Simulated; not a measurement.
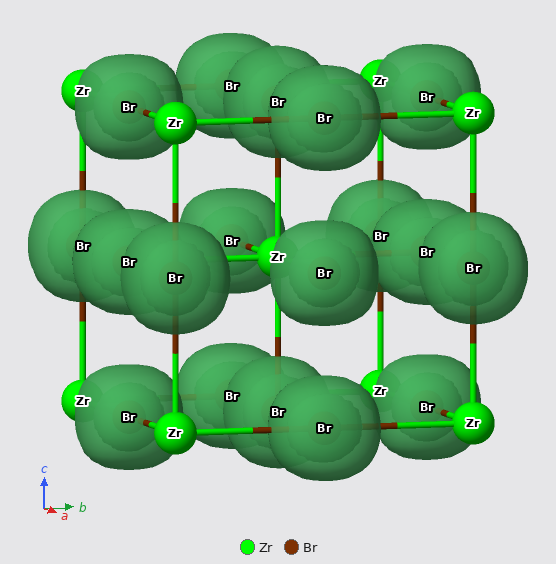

*ZrBr$_{3}$. Isosurface of the ELF at 0.8 (green), seen slightly off an axis. Core shells and regions of very low density are left out. Sticks mark near contacts.*

Space group Im-3m; a structure generated by program, which may or may not match a known phase; spin-polarised.

Theory: DFT PBE, scalar-relativistic, plane waves, PAW.

Core electrons are frozen (PAW), and the valence fields are smoothed inside the atomic spheres.

> What do the ELF domains correspond to?

The ELF exceeds this value in six regions wrapped around Br (the valence shell of each), counted in one cell of 8 atoms. Regions shared between cells count once. Along the contacts the grid gives the following. Zr–Br (3.06 Å): the ELF is about 0.25 at the midpoint and 0.05 at its lowest between the atoms (no shared electron pair shows on this line).

Timing: the PBE cell relaxation behind this (4 atoms in its input) needed 3.8 min (wall time) on one thread of Intel Xeon at 2.5 GHz (Skylake/Cascade Lake), with a peak memory of 0.62 GiB. The host was shared, so the time is rough. The program was a development build.
